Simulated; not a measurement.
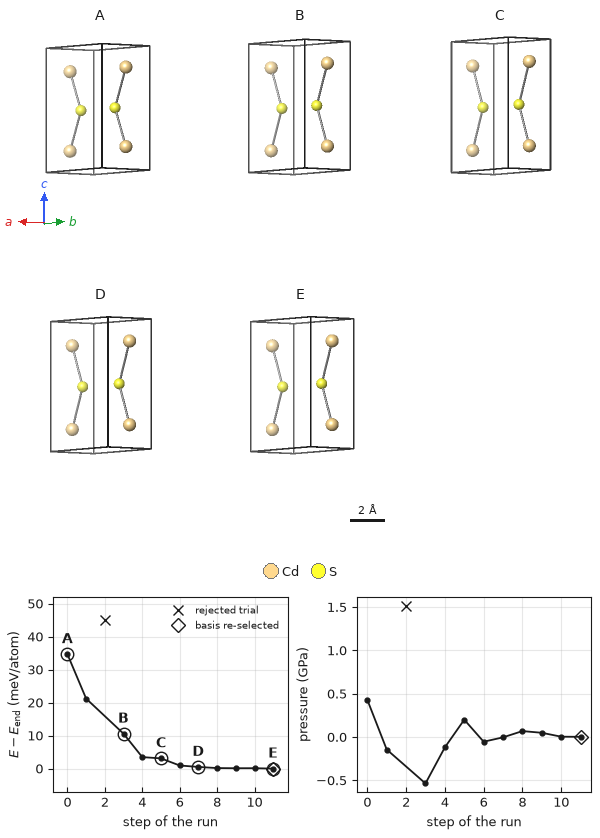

Frames of a relaxation of crystalline CdS (a generated structure, set up in Pmmm), marked on the history of the run. A ball-and-stick model of the cell of the calculation, seen from a free direction.

Method: DFT PBE, scalar-relativistic, plane waves, PAW. (plane-wave cutoff 420 eV; k-point mesh 14 × 8 × 6; occupations gaussian; smearing width 0.1 eV; no spin polarisation; cell and atoms relaxed; force threshold 0.01 eV/Å; at most 80 steps)

### Describe the path.

The largest moves relative to the cell, 0.12 Å, are those of S atoms. By element the largest moves are S 0.12 Å, Cd 0.02 Å. Cell: a 3.529 → 3.198 Å (−9.4 %), b 5.544 → 5.945 Å (+7.2 %), c 7.389 → 7.733 Å (+4.7 %). Volume +1.7 %. Among the contacts that change: Cd–S 2.599 → 2.697 Å, Cd–Cd 2.658 → 2.752 Å, S–S 2.155 → 2.070 Å. Bond angles that change, for instance: Cd–S–Cd 131.0° → 134.9°. The space group stays Pmmm (No. 47). After 9 accepted moves (11 points after the start) the energy has fallen by 34.7 meV per atom. The largest force component goes from 0.21 to 0.0032 eV/Å. Pressure: 0.43 GPa at the start and 0.00 GPa at the end. The line search rejected the trial step at point 2 of the run, counted from 0. At 1 point the geometry stayed and the basis and grid were re-selected for the new cell (energy shift of 0.1 meV per atom at most each time). Energy changes below include the shifts from bases selected anew. From step 0 to 3: S atoms move most (0.03 Å), volume −0.8 %, energy −24.1 meV per atom. From step 3 to 5: S atoms move most (0.04 Å), volume −3.9 %, energy −7.5 meV per atom. From step 5 to 7: volume +2.6 %, energy −2.6 meV per atom. From step 7 to 11: S atoms move most (0.04 Å), volume +4.0 %, energy −0.5 meV per atom.

```json
{"step": "0", "E − E(0), meV/atom": "0.00", "largest force component, eV/Å": "0.2112", "pressure, GPa": "0.43", "volume, Å³/atom": "36.137", "note": ""}
{"step": "1", "E − E(0), meV/atom": "-13.45", "largest force component, eV/Å": "0.3466", "pressure, GPa": "-0.14", "volume, Å³/atom": "36.194", "note": ""}
{"step": "2", "E − E(0), meV/atom": "10.24", "largest force component, eV/Å": "2.6827", "pressure, GPa": "1.52", "volume, Å³/atom": "35.767", "note": "rejected"}
{"step": "3", "E − E(0), meV/atom": "-24.08", "largest force component, eV/Å": "0.3689", "pressure, GPa": "-0.53", "volume, Å³/atom": "35.860", "note": ""}
{"step": "4", "E − E(0), meV/atom": "-31.17", "largest force component, eV/Å": "0.0496", "pressure, GPa": "-0.12", "volume, Å³/atom": "35.210", "note": ""}
{"step": "5", "E − E(0), meV/atom": "-31.56", "largest force component, eV/Å": "0.1694", "pressure, GPa": "0.20", "volume, Å³/atom": "34.444", "note": ""}
{"step": "6", "E − E(0), meV/atom": "-33.71", "largest force component, eV/Å": "0.0652", "pressure, GPa": "-0.05", "volume, Å³/atom": "34.952", "note": ""}
{"step": "7", "E − E(0), meV/atom": "-34.15", "largest force component, eV/Å": "0.0140", "pressure, GPa": "0.00", "volume, Å³/atom": "35.330", "note": ""}
{"step": "8", "E − E(0), meV/atom": "-34.50", "largest force component, eV/Å": "0.0519", "pressure, GPa": "0.07", "volume, Å³/atom": "36.025", "note": ""}
{"step": "9", "E − E(0), meV/atom": "-34.54", "largest force component, eV/Å": "0.0328", "pressure, GPa": "0.05", "volume, Å³/atom": "36.402", "note": ""}
{"step": "10", "E − E(0), meV/atom": "-34.54", "largest force component, eV/Å": "0.0033", "pressure, GPa": "0.00", "volume, Å³/atom": "36.755", "note": ""}
{"step": "11", "E − E(0), meV/atom": "-34.66", "largest force component, eV/Å": "0.0032", "pressure, GPa": "0.00", "volume, Å³/atom": "36.755", "note": "same geometry, new basis"}
```

Cost: a run of the PBE cell relaxation behind this (4 atoms in its input) took 18 min (wall time) on one thread of Intel Xeon at 2.5 GHz (Skylake/Cascade Lake), with a peak memory of 0.78 GiB. The command was `dft run input.yaml --threads 1 --pin off --max-ram 2560MiB --backend cpu --events-out ev --progress --plain --runs-dir out`. The host was shared, so the time is rough. The program was a development build.
